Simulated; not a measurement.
**Run report: Ge3N4 (charge −1), field-gradient calculation (part 2 of 2)**

The same run, continued: Ge3N4 (14 atoms in the cell, total charge −1); DFT, PBE, plane waves, PAW, no spin polarisation; cutoff 420 eV, 6×6×6 k-mesh, Fermi–Dirac smearing of 0.02 eV.

File populations.tsv:
```
# site	symbol	l	j	q
# orbitals = lowdin
# n_electrons = 125.000000
# spilling = 0.003635
0	Ge	0_4S	-	1.047150
0	Ge	1_4P	-	1.885934
0	Ge	2_3D	-	9.997687
1	Ge	0_4S	-	1.047150
1	Ge	1_4P	-	1.885934
1	Ge	2_3D	-	9.997687
2	Ge	0_4S	-	1.047150
2	Ge	1_4P	-	1.885934
2	Ge	2_3D	-	9.997687
3	Ge	0_4S	-	1.047150
3	Ge	1_4P	-	1.885934
3	Ge	2_3D	-	9.997687
4	Ge	0_4S	-	1.092599
4	Ge	1_4P	-	1.919395
4	Ge	2_3D	-	9.995203
5	Ge	0_4S	-	1.092599
5	Ge	1_4P	-	1.919395
5	Ge	2_3D	-	9.995203
6	N	0_2S	-	1.517579
6	N	1_2P	-	4.333445
7	N	0_2S	-	1.517579
7	N	1_2P	-	4.333445
8	N	0_2S	-	1.517579
8	N	1_2P	-	4.333445
9	N	0_2S	-	1.517579
9	N	1_2P	-	4.333445
10	N	0_2S	-	1.517579
10	N	1_2P	-	4.333445
11	N	0_2S	-	1.517579
11	N	1_2P	-	4.333445
12	N	0_2S	-	1.517579
12	N	1_2P	-	4.333445
13	N	0_2S	-	1.517579
13	N	1_2P	-	4.333445
```

File rho_z.tsv:
```
# z_ang	rho[e/angstrom^3]
# format = dft-planar-average/11
# lattice	0.000000000	4.154550000	4.154550000
# lattice	4.154550000	0.000000000	4.154550000
# lattice	4.154550000	4.154550000	0.000000000
# sites	14
# site	32	1.038637500	1.038637500	1.038637500
# site	32	1.038637500	3.115912500	3.115912500
# site	32	3.115912500	3.115912500	1.038637500
# site	32	3.115912500	1.038637500	3.115912500
# site	32	4.154550000	4.154550000	4.154550000
# site	32	6.231825000	6.231825000	6.231825000
# site	7	7.338597120	7.338597120	7.338597120
# site	7	3.047777880	5.261322120	5.261322120
# site	7	5.125052880	5.125052880	7.338597120
# site	7	5.261322120	3.047777880	5.261322120
# site	7	7.338597120	5.125052880	5.125052880
# site	7	3.047777880	3.047777880	3.047777880
# site	7	5.125052880	7.338597120	5.125052880
# site	7	5.261322120	5.261322120	3.047777880
0.000000	5.780879e-1
0.130565	6.033951e-1
0.261130	7.499903e-1
0.391695	1.063399e0
0.522260	1.499591e0
0.652825	1.860053e0
0.783389	1.907645e0
0.913954	1.607286e0
1.044519	1.166078e0
1.175084	8.120712e-1
1.305649	6.263271e-1
1.436214	5.762719e-1
1.566779	6.051962e-1
1.697344	6.690803e-1
1.827909	7.358400e-1
1.958474	7.836741e-1
2.089039	8.060708e-1
2.219603	8.093907e-1
2.350168	8.055841e-1
2.480733	8.123791e-1
2.611298	8.505176e-1
2.741863	9.172758e-1
2.872428	9.601664e-1
3.002993	9.175116e-1
3.133558	8.020955e-1
3.264123	7.047090e-1
3.394688	6.999895e-1
3.525253	7.686554e-1
3.655817	8.185165e-1
3.786382	7.867421e-1
3.916947	7.132513e-1
4.047512	6.937532e-1
4.178077	7.720023e-1
4.308642	8.927403e-1
4.439207	9.587892e-1
4.569772	9.331675e-1
4.700337	8.657106e-1
4.830902	8.183699e-1
4.961467	8.054289e-1
5.092031	8.085439e-1
5.222596	8.082872e-1
5.353161	7.915619e-1
5.483726	7.501155e-1
5.614291	6.865634e-1
5.744856	6.192960e-1
```

File v_z.tsv:
```
# z_ang	v_es[eV]	v_tot[eV]
# format = dft-planar-average/11
# xc	pbe
# density_cutoff_ev	1680
# datasets	Ge=:simpson_from_first_knot:soft	N=:simpson_from_first_knot:soft
# lattice	0.000000000	4.154550000	4.154550000
# lattice	4.154550000	0.000000000	4.154550000
# lattice	4.154550000	4.154550000	0.000000000
# sites	14
# site	32	1.038637500	1.038637500	1.038637500
# site	32	1.038637500	3.115912500	3.115912500
# site	32	3.115912500	3.115912500	1.038637500
# site	32	3.115912500	1.038637500	3.115912500
# site	32	4.154550000	4.154550000	4.154550000
# site	32	6.231825000	6.231825000	6.231825000
# site	7	7.338597120	7.338597120	7.338597120
# site	7	3.047777880	5.261322120	5.261322120
# site	7	5.125052880	5.125052880	7.338597120
# site	7	5.261322120	3.047777880	5.261322120
# site	7	7.338597120	5.125052880	5.125052880
# site	7	3.047777880	3.047777880	3.047777880
# site	7	5.125052880	7.338597120	5.125052880
# site	7	5.261322120	5.261322120	3.047777880
0.000000	5.342799e0	-6.795660e0
0.130565	5.464625e0	-6.436823e0
0.261130	5.150782e0	-6.552308e0
0.391695	4.552199e0	-6.989487e0
0.522260	4.007770e0	-7.429078e0
0.652825	3.691873e0	-7.699350e0
0.783389	3.654877e0	-7.731991e0
0.913954	3.905019e0	-7.515486e0
1.044519	4.399938e0	-7.109547e0
1.175084	5.014719e0	-6.643952e0
1.305649	5.427113e0	-6.421613e0
1.436214	5.410217e0	-6.664852e0
1.566779	5.028538e0	-7.311902e0
1.697344	4.424556e0	-8.177531e0
1.827909	3.677924e0	-9.120976e0
1.958474	2.905012e0	-1.000211e1
2.089039	2.383682e0	-1.054916e1
2.219603	2.373954e0	-1.051239e1
2.350168	2.938407e0	-9.825541e0
2.480733	3.964861e0	-8.585743e0
2.611298	5.203499e0	-7.037287e0
2.741863	6.384728e0	-5.458824e0
2.872428	7.288255e0	-4.112583e0
3.002993	7.745784e0	-3.240524e0
3.133558	7.749137e0	-2.889132e0
3.264123	7.521332e0	-2.818320e0
3.394688	7.248663e0	-2.825434e0
3.525253	7.005512e0	-2.857621e0
3.655817	6.893390e0	-2.872312e0
3.786382	6.961717e0	-2.863799e0
3.916947	7.181465e0	-2.832937e0
4.047512	7.454243e0	-2.815841e0
4.178077	7.703353e0	-2.856732e0
4.308642	7.783424e0	-3.109696e0
4.439207	7.448996e0	-3.842904e0
4.569772	6.644337e0	-5.090095e0
4.700337	5.513597e0	-6.635244e0
4.830902	4.265871e0	-8.216243e0
4.961467	3.159714e0	-9.559898e0
5.092031	2.462834e0	-1.040060e1
5.222596	2.327400e0	-1.060039e1
5.353161	2.738231e0	-1.018257e1
5.483726	3.478885e0	-9.355408e0
5.614291	4.248958e0	-8.410130e0
5.744856	4.894169e0	-7.514703e0
```

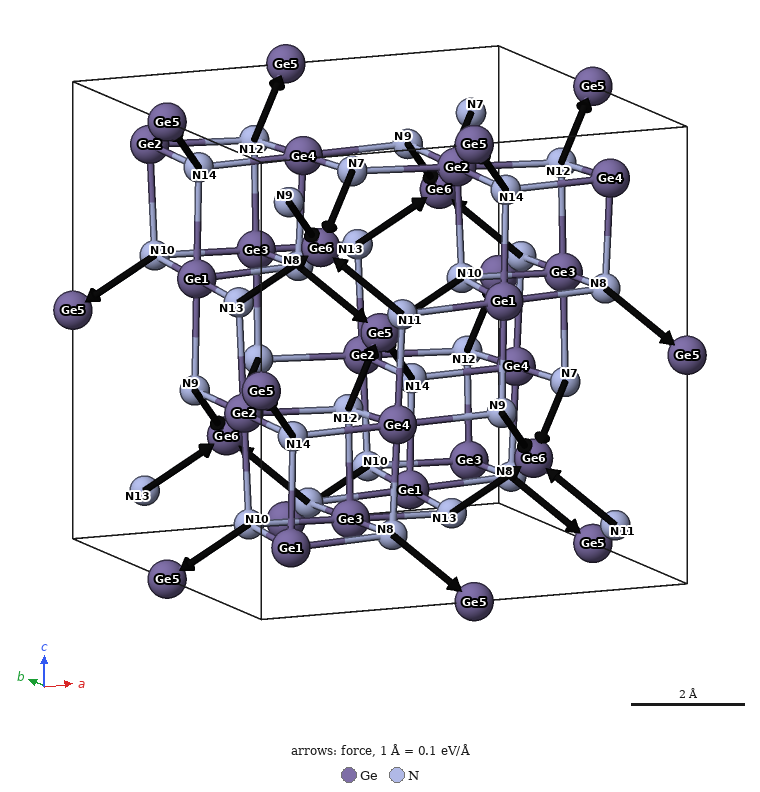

*Forces on the atoms as black arrows (ball-and-stick view of the cell 4 times as large as that of the calculation, set on its symmetry axes, seen slightly off an axis; atoms are numbered from 1 in the order of the input).*

The largest act on all 8 N atoms (0.16 eV/Å). The geometry is not a stationary point of this energy.

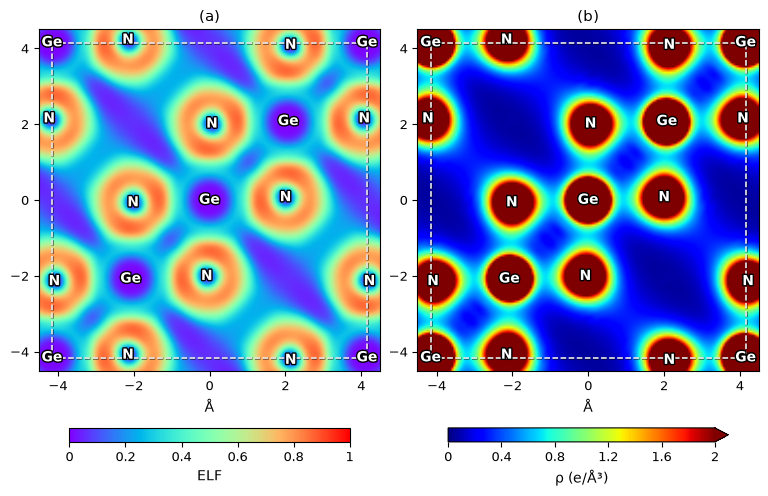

*(a) ELF; (b) valence charge density (pseudo) on the (100) plane of the conventional cell.*

Atoms in the plane: Ge and N. Ge–N (2.01 Å): ρ is about 0.72 e/Å³ halfway; the ELF is about 0.55 at the midpoint. Away from the nuclei the density in this plane falls to 0.05 e/Å³ at its lowest. In a PAW calculation such maps are meaningful between the atoms, not at the nuclei.

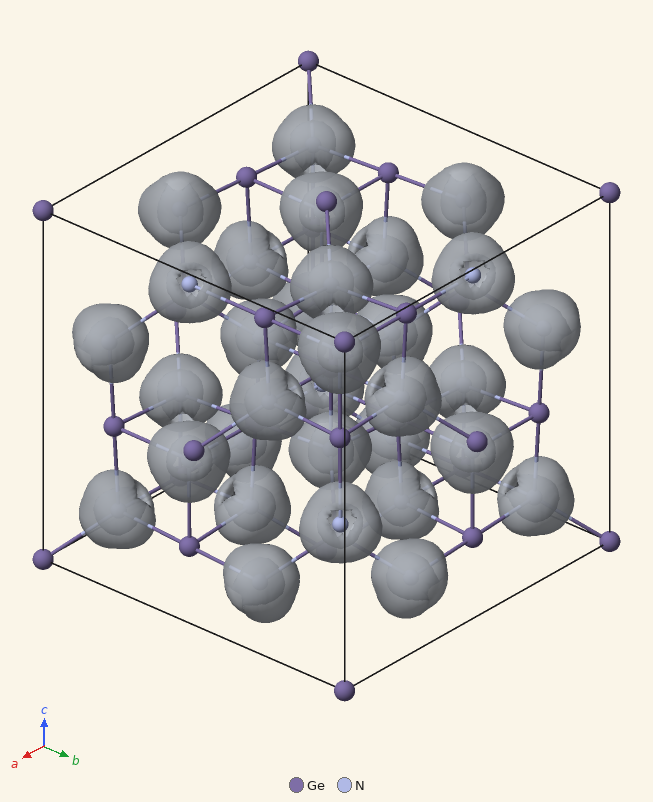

*Isosurface of the ELF at 0.75 (grey), seen at an oblique angle. Only the valence region is drawn (cores and ρ < 0.01 e/Å³ removed). Sticks mark near contacts. The outline is the cell set on symmetry axes.*

Along the contacts the grid gives the following. Ge–N (1.92 Å): the ELF is about 0.60 at the midpoint. Ge–N (2.01 Å): the ELF is about 0.55 at the midpoint.

The run was set up as follows.

Input file:
```yaml
crystal:
  lattice:
    - [0.0, 4.15455, 4.15455]
    - [4.15455, 0.0, 4.15455]
    - [4.15455, 4.15455, 0.0]
  atoms:
    - { symbol: Ge, position: [0.125, 0.125, 0.125] }
    - { symbol: Ge, position: [0.625, 0.125, 0.125] }
    - { symbol: Ge, position: [0.125, 0.125, 0.625] }
    - { symbol: Ge, position: [0.125, 0.625, 0.125] }
    - { symbol: Ge, position: [0.5, 0.5, 0.5] }
    - { symbol: Ge, position: [0.75, 0.75, 0.75] }
    - { symbol: "N", position: [0.8832, 0.8832, 0.8832] }
    - { symbol: "N", position: [0.8996, 0.3668, 0.3668] }
    - { symbol: "N", position: [0.8832, 0.8832, 0.3504] }
    - { symbol: "N", position: [0.3668, 0.8996, 0.3668] }
    - { symbol: "N", position: [0.3504, 0.8832, 0.8832] }
    - { symbol: "N", position: [0.3668, 0.3668, 0.3668] }
    - { symbol: "N", position: [0.8832, 0.3504, 0.8832] }
    - { symbol: "N", position: [0.3668, 0.3668, 0.8996] }
kpoints:
  mp_grid: { grid: [6, 6, 6] }
scf:
  occupations: { method: fermi_dirac, width: 0.02 }
  initial_density: { chi_scale: 0.0 }
hamiltonian:
  xc: pbe
  pseudopotentials: { kind: paw, frozen_core: stored }
output:
  forces: true
  stress: true
  populations: true
  efg: { quadrupole_moments_barn: { Ge: -0.196, "N": 0.02044 } }
  write_density: true
  write_potential: true
  elf: true
  volumetric_format: npy
total_charge: -1
accuracy: high
```

Launched with:
```bash
dft run input.yaml --threads 1 --pin off --max-ram 3072MiB --backend cpu --events-out ev --progress --plain --runs-dir out
```

Summary:

| quantity | value |
| --- | --- |
| outcome | converged |
| space group (tolerance 0.01 Å) | Fd-3m (227) |
| electrons treated | 125 |
| free energy | −28826.2389 eV |
| Fermi energy | 14.732 eV |
| pressure | 3.60 GPa |
| field gradient V_zz (10²¹ V/m²) | Ge −1.22, Ge −1.22, Ge −1.22, Ge −1.22, Ge 0.0000, Ge 0.0000, N 4.16, N 4.16 (the first 8 of 14 sites) |
| largest force (length of the vector), held atoms and coordinates included | 0.164 eV/Å |
| hardware | 1 thread of Intel Xeon (Granite Rapids), 32 GiB of memory available, shared host |
| wall time | 12 s |
| peak memory | 0.53 GiB |

Notes:

Settings noted for this run: total_charge = -1, accuracy = "high", scf.initial_density.chi_scale = 0.0. The cell holds an odd number of electrons but the run has no spin polarisation.
